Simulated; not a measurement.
## Geometry relaxation of C16H (part 2 of 2)

The same run, continued: C16H (defect cell, 17 atoms in the cell); DFT PBE, scalar-relativistic, plane waves, PAW, spin-polarised; cutoff 420 eV, 3×3×3 k-mesh, Fermi–Dirac smearing of 0.02 eV, collinear spins. It belongs to a series of runs on one base structure; here: start relaxed.

Geometry of the input (Å; fractional positions):
```
0.0000  3.5700  3.5700
3.5700  0.0000  3.5700
3.5700  3.5700  0.0000
C  0.0000  0.0000  0.0000
C  0.1250  0.1250  0.1250
C  -0.0000  0.0000  0.5000
C  0.1250  0.1250  0.6250
C  -0.0000  0.5000  0.0000
C  0.1250  0.6250  0.1250
C  -0.0000  0.5000  0.5000
C  0.1250  0.6250  0.6250
C  0.5000  -0.0000  0.0000
C  0.6250  0.1250  0.1250
C  0.5000  0.0000  0.5000
C  0.6250  0.1250  0.6250
C  0.5000  0.5000  0.0000
C  0.6250  0.6250  0.1250
C  0.5000  0.5000  0.5000
C  0.6250  0.6250  0.6250
H  0.7524  0.2445  0.2497
```

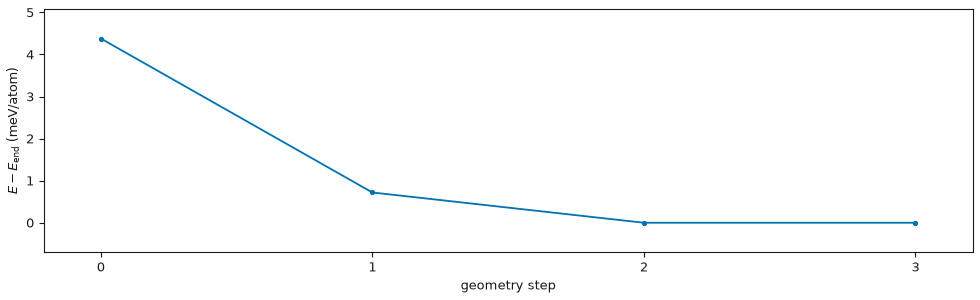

Progress of the relaxation, step by step (the first geometry is step 0 here and step 1 in the log).

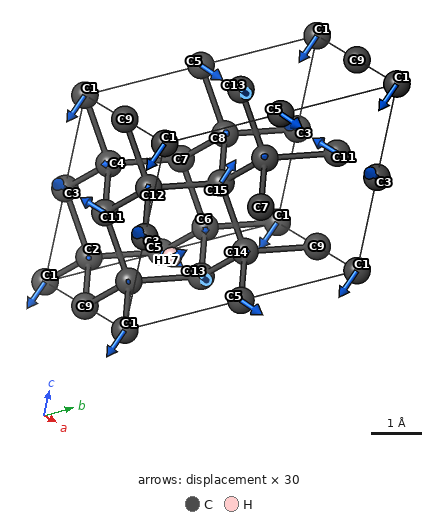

The starting structure with the displacements as blue arrows, magnified 30 times (ball-and-stick view of the cell of the calculation, seen slightly off an axis). The energy falls by 4.4 meV per atom in 3 geometry steps. Largest force component: 1.2 eV/Å at the start, 0.046 eV/Å at the end. The atom that moves furthest is C1 (0.023 Å). Largest moves by element: C 0.023 Å, H 0.012 Å. The cell doesn't change. Among the contacts that change: C11–C16 1.546 → 1.532 Å, C10–C11 1.546 → 1.559 Å, C4–C7 1.546 → 1.551 Å. (Atoms are counted from 1 in the order of the input.)

```
SCF converged after 3 iterations
Magnetization: 0.9237 μB (32.9619 up, 32.0381 down)
Absolute magnetization: 0.9621 μB (∫|ρ↑−ρ↓|, with the PAW one-centre terms)
Spin contamination: 0.0025 ħ² per cell (⟨S²⟩ above its minimum at these occupations)
Per-site moments (μB) at R_I (Å): [(0.021110857730841568, 0.6317191248479135), (0.0028692509461170856, 0.6364912536164798), (0.020608210944583916, 0.6318016664335258), (0.006813049570635026, 0.6317191248479135), (0.019979336173234417, 0.6319932531231014), (0.006664563784611898, 0.6318134451819346), (0.012274063917047056, 0.6398273588635527), (0.006564428508873416, 0.631954235037181), (0.08964738048881868, 0.6356156010408761), (0.0028552220697064326, 0.6358950668832946), (0.02074323941092321, 0.631778973536051), (0.002834126628422606, 0.6361627133590296), (0.020110175552355433, 0.631971352321658), (0.00275715005592389, 0.6356156010408761), (0.019634285537363988, 0.6320933841736177), (0.0065905089920721025, 0.6319170423101599), (0.3476399218038267, 0.6358950668832946)]
Free energy (F): -4022.528592 eV
Harris-Foulkes:  -4022.528592 eV  (|F-HF|=7.62e-9)
Internal energy: -4022.525856 eV  (E = F + TS)
E sigma→0 (E₀):  -4022.527224 eV
Entropy (-TS):   -0.002735 eV (-0.161 meV/atom)
Fermi energy:    16.325917 eV
--- Per-component energies (eV) ---
  E_band       = 294.426664
  E_kinetic    = 1499.784432
  E_local      = -964.915267  (includes V_loc(G=0)·N_el)
  E_nonlocal   = 429.463285
  E_hartree    = 210.363653
  E_xc         = -791.593563
  E_vxc        = -983.580680  (∫ρ·V_xc dr)
  E_paw        = -1587.917131  (= ΣΔE_a)
  E_vpaw       = -107.051239  (= ΣTr[D̂ρ^β])
  E_aug_tail   = -0.001061  (compensation charges beyond the density's cutoff)
  E_ewald      = -2817.710204
  E_smearing   = -0.002735  (= −TS)
  E_closure    = -0.000000  (closes the sum)
  Σ components = -4022.528592   (vs F -4022.528592, Δ=0.00e0)
--- Forces (eV/Å), atoms counted from 1 ---
  atom   1  C      0.00759807     0.00183528    -0.00242418
  atom   2  C     -0.02746346     0.02371331     0.01796710
  atom   3  C     -0.00420283    -0.00470816    -0.00268264
  atom   4  C      0.01032877    -0.01049834     0.01043616
  atom   5  C     -0.00335598     0.00070898    -0.00066669
  atom   6  C      0.00968940     0.00981312    -0.00986857
  atom   7  C      0.00046713    -0.00009941     0.00020518
  atom   8  C     -0.00942880    -0.00935384    -0.00936286
  atom   9  C      0.00679053    -0.00259416     0.00367997
  atom  10  C     -0.02989577    -0.02121125    -0.02705134
  atom  11  C     -0.00416952     0.00206191     0.00550235
  atom  12  C      0.00933309     0.01750102    -0.01840887
  atom  13  C     -0.00331580     0.00150326    -0.00133068
  atom  14  C     -0.00049122    -0.00277871     0.00195241
  atom  15  C      0.00163036     0.00094660    -0.00160994
  atom  16  C     -0.00957516     0.00945388     0.00943798
  atom  17  H      0.04607426    -0.01629822     0.02423156
  max |Σ_I F_I| component: 1.31e-5 eV/Å
--- Relaxed structure (4 steps of the walk, 4 accepted, 0 SCFs on fresh bases) ---
  F+E_penalty+E_count = -4022.52859174 eV   max|allowed force component| = 4.607e-2 eV/Å
  atoms:
    - { symbol: C, position: [0.0031791475449836236, -0.0032641786372431094, -0.0031001422644298636] }
    - { symbol: C, position: [0.1257573431859796, 0.12463756766428429, 0.12475889075152075] }
    - { symbol: C, position: [0.0030415927341445243, -0.003176779655868525, 0.5030194893130443] }
    - { symbol: C, position: [0.12553160864797064, 0.12348278719573202, 0.6254096020474369] }
    - { symbol: C, position: [0.002869571197257559, 0.5027859147981175, -0.002891753949015363] }
    - { symbol: C, position: [0.1255386566208468, 0.6251902981776727, 0.12368809526674002] }
    - { symbol: C, position: [8.000294554694198e-5, 0.49981874752931227, 0.49998682817197754] }
    - { symbol: C, position: [0.12554230309838538, 0.6251941239396652, 0.6254205995669333] }
    - { symbol: C, position: [0.5000668882726125, -0.00015410882196714715, -3.276769024840309e-6] }
    - { symbol: C, position: [0.6248470936335977, 0.12466269377251521, 0.12478335708671989] }
    - { symbol: C, position: [0.4970577187299774, -0.0031997147644391155, 0.5030569298766945] }
    - { symbol: C, position: [0.6247613490984536, 0.12457336223765791, 0.62588038700471] }
    - { symbol: C, position: [0.4971788633560008, 0.5028228569747695, -0.0029142688402539196] }
    - { symbol: C, position: [0.62466368699963, 0.626051301563542, 0.12459723759180696] }
    - { symbol: C, position: [0.4972636121814157, 0.5026881896071277, 0.502749721840289] }
    - { symbol: C, position: [0.6238012156957221, 0.6251932709129714, 0.6254197641017534] }
    - { symbol: H, position: [0.7512390460574749, 0.24718546750614945, 0.24981983920309753] }
```

**Trajectory as extended XYZ (Å, eV, eV/Å), 4 frames, from step=1 to step=4**
```
17
Lattice="0.0000 3.5700 3.5700 3.5700 0.0000 3.5700 3.5700 3.5700 0.0000" Properties=species:S:1:pos:R:3:forces:R:3 step=1 energy=-4022.45414
C     0.0000    0.0000    0.0000   -1.2055  -0.0029   0.0062
C     0.8925    0.8925    0.8925   -0.0496   0.0600   0.0742
C     1.7850    1.7850    0.0000    0.0113   1.1544   0.0026
C     2.6775    2.6775    0.8925   -0.0676   0.0622  -0.0636
C     1.7850    0.0000    1.7850    0.0142  -0.0094   1.0881
C     2.6775    0.8925    2.6775   -0.0723  -0.0607   0.0593
C     3.5700    1.7850    1.7850    0.0038  -0.0012   0.0019
C     4.4625    2.6775    2.6775    0.0588   0.0704   0.0628
C     0.0000    1.7850    1.7850   -0.0521   0.0172  -0.0267
C     0.8925    2.6775    2.6775   -0.0501  -0.0723  -0.0579
C     1.7850    3.5700    1.7850    0.0124  -0.0004  -1.1678
C     2.6775    4.4625    2.6775    0.0787   0.0577  -0.0551
C     1.7850    1.7850    3.5700    0.0153  -1.1007   0.0116
C     2.6775    2.6775    4.4625    0.0719  -0.0626   0.0651
C     3.5700    3.5700    3.5700    1.0542  -0.0069   0.0081
C     4.4625    4.4625    4.4625    0.0578  -0.0633  -0.0709
H     1.7642    3.5775    3.5590    0.1189  -0.0415   0.0622
17
Lattice="0.0000 3.5700 3.5700 3.5700 0.0000 3.5700 3.5700 3.5700 0.0000" Properties=species:S:1:pos:R:3:forces:R:3 step=2 energy=-4022.51636
C    -0.0145    0.0001   -0.0001   -0.4071  -0.0007  -0.0007
C     0.8923    0.8926    0.8925   -0.0902   0.0883   0.0859
C     1.7848    1.7988   -0.0003   -0.0018   0.3896   0.0020
C     2.6769    2.6777    0.8922   -0.1218   0.1264  -0.1251
C     1.7850   -0.0002    1.7979   -0.0051   0.0053   0.3675
C     2.6767    0.8925    2.6774   -0.1147  -0.1236   0.1248
C     3.5697    1.7851    1.7849    0.0006  -0.0003   0.0004
C     4.4622    2.6781    2.6775    0.1224   0.1136   0.1192
C    -0.0003    1.7851    1.7848   -0.0126   0.0036  -0.0062
C     0.8924    2.6776    2.6775   -0.0903  -0.0864  -0.0889
C     1.7849    3.5703    1.7710   -0.0025  -0.0026  -0.3941
C     2.6776    4.4628    2.6772    0.0844   0.0879  -0.0884
C     1.7851    1.7719    3.5702   -0.0059  -0.3715  -0.0060
C     2.6780    2.6769    4.4630    0.0834  -0.0849   0.0845
C     3.5824    3.5699    3.5700    0.3568   0.0034  -0.0033
C     4.4622    4.4624    4.4619    0.1239  -0.1195  -0.1139
H     1.7689    3.5758    3.5615    0.0808  -0.0287   0.0425
17
Lattice="0.0000 3.5700 3.5700 3.5700 0.0000 3.5700 3.5700 3.5700 0.0000" Properties=species:S:1:pos:R:3:forces:R:3 step=3 energy=-4022.52859
C    -0.0227    0.0003   -0.0003    0.0075   0.0018  -0.0024
C     0.8903    0.8943    0.8939   -0.0275   0.0238   0.0180
C     1.7844    1.8066   -0.0005   -0.0042  -0.0046  -0.0027
C     2.6735    2.6809    0.8890    0.0103  -0.0104   0.0103
C     1.7846   -0.0001    1.8052   -0.0033   0.0007  -0.0005
C     2.6735    0.8897    2.6801    0.0096   0.0097  -0.0098
C     3.5693    1.7852    1.7846    0.0005  -0.0001   0.0002
C     4.4647    2.6809    2.6801   -0.0093  -0.0093  -0.0093
C    -0.0006    1.7852    1.7847    0.0068  -0.0026   0.0037
C     0.8905    2.6762    2.6757   -0.0300  -0.0213  -0.0271
C     1.7845    3.5704    1.7631   -0.0042   0.0021   0.0054
C     2.6791    4.4648    2.6751    0.0094   0.0176  -0.0185
C     1.7847    1.7645    3.5700   -0.0033   0.0014  -0.0013
C     2.6798    2.6749    4.4651   -0.0004  -0.0029   0.0020
C     3.5894    3.5700    3.5698    0.0018   0.0009  -0.0016
C     4.4647    4.4597    4.4589   -0.0095   0.0094   0.0094
H     1.7743    3.5738    3.5644    0.0461  -0.0163   0.0242
17
Lattice="0.0000 3.5700 3.5700 3.5700 0.0000 3.5700 3.5700 3.5700 0.0000" Properties=species:S:1:pos:R:3:forces:R:3 step=4 energy=-4022.52859
C    -0.0227    0.0003   -0.0003    0.0076   0.0018  -0.0024
C     0.8903    0.8943    0.8939   -0.0275   0.0237   0.0180
C     1.7844    1.8066   -0.0005   -0.0042  -0.0047  -0.0027
C     2.6735    2.6809    0.8890    0.0103  -0.0105   0.0104
C     1.7846   -0.0001    1.8052   -0.0034   0.0007  -0.0007
C     2.6735    0.8897    2.6801    0.0097   0.0098  -0.0099
C     3.5693    1.7852    1.7846    0.0005  -0.0001   0.0002
C     4.4647    2.6809    2.6801   -0.0094  -0.0094  -0.0094
C    -0.0006    1.7852    1.7847    0.0068  -0.0026   0.0037
C     0.8905    2.6762    2.6757   -0.0299  -0.0212  -0.0271
C     1.7845    3.5704    1.7631   -0.0042   0.0021   0.0055
C     2.6791    4.4648    2.6751    0.0093   0.0175  -0.0184
C     1.7847    1.7645    3.5700   -0.0033   0.0015  -0.0013
C     2.6798    2.6749    4.4651   -0.0005  -0.0028   0.0020
C     3.5894    3.5700    3.5698    0.0016   0.0009  -0.0016
C     4.4647    4.4597    4.4589   -0.0096   0.0095   0.0094
H     1.7743    3.5738    3.5644    0.0461  -0.0163   0.0242
```

**Results in brief**

```csv
quantity,value
outcome,converged
electrons treated,65
free energy,−4022.5286 eV
Fermi energy,16.326 eV
net moment of the cell,0.92 μB
integrated absolute moment,0.96 μB
final volume,91.00 Å³
largest force (length of the vector) at the end,0.055 eV/Å
wall time,16 s
peak memory,0.42 GiB
```

**Notes**

The k-point mesh may be coarse for a cell of this size, so the results may not be converged.

Hardware used: one thread of AMD EPYC 9R45 (Zen 5). The host was shared, and the program was a development build.
